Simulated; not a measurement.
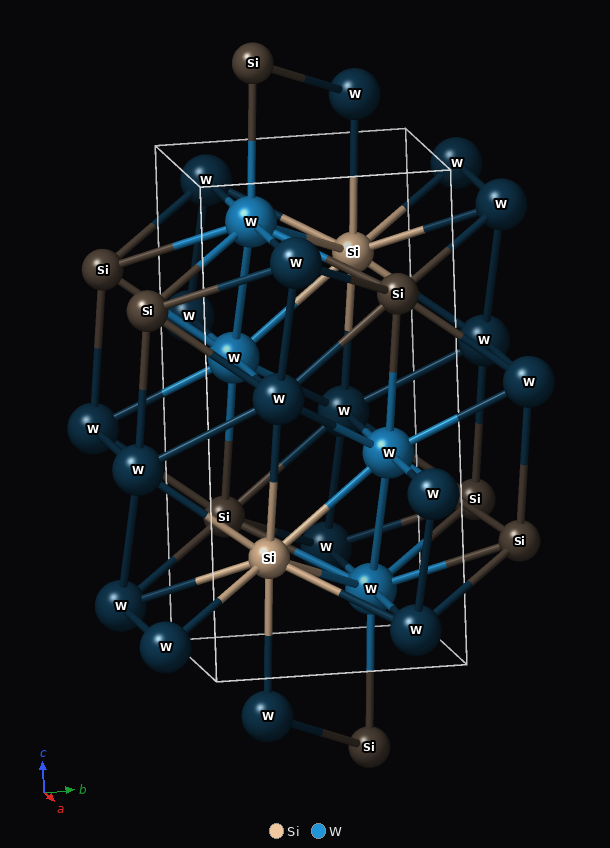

The figure gives a ball-and-stick picture of the atoms, viewed slightly off an axis. Atoms at the boundary of the conventional unit cell (the box) are drawn once for each face, edge or corner they touch. Outside the box, the atoms bonded to those within are drawn, in fainter colours. Cell: a = 2.75 Å, b = 4.19 Å, c = 8.06 Å, α = 90.00°, β = 97.18°, γ = 90.00°.

Starting structure: a structure type filled with these elements by a generator (whether the compound takes this form wasn't checked). Earlier steps of the study may have refined or changed the cell and positions. An electronic-structure calculation with the program was run on it.

**In words:**

The solid is SiW2. Its lattice is primitive monoclinic, its space group P2_1/m (No. 11). Content of the cell: 2 Si, 4 W (Z = 2). Coordination numbers from the bonds drawn: Si 8 and W 8. Some metal-metal contacts may not be counted.

Level of theory and settings: DFT PBE, scalar-relativistic, plane waves, PAW, a 420 eV plane-wave basis, k-points about 0.16 Å⁻¹ apart, Gaussian smearing of 0.1 eV, no spin polarisation.

**How large a gap does the method give, if there is one?**

No gap: in this calculation bands cross the Fermi level.

**How charged are the atoms, by the Bader scheme?**

Si -0.28 e; W +0.12 to +0.16 e.

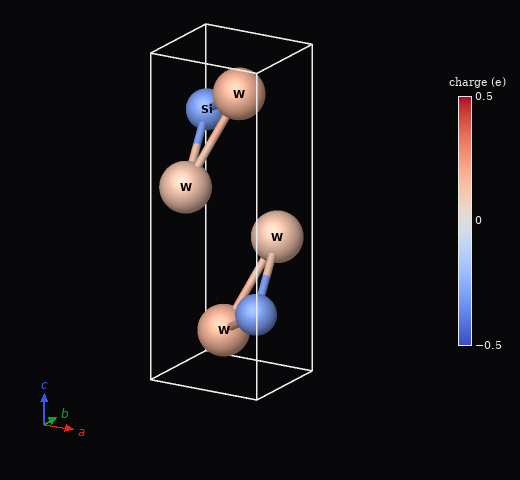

The atoms coloured by those charges. The run's cell of 6 atoms is drawn, so axes and origin can differ from the first picture.

**Can this geometry be taken as optimised?**

Yes. The largest force is 0.01 eV/Å. The pressure is 0.0 GPa, close to zero.

The PBE single point behind this (6 atoms in its input) took 1.9 min of wall time on one thread of Intel Xeon 6975P-C (Granite Rapids), with a peak memory of 1.5 GiB. The command was `dft run input.yaml --threads 1 --pin off --max-ram 2560MiB --backend cpu --events-out ev --progress --plain --runs-dir out`. The host was shared, and the program was a development build.
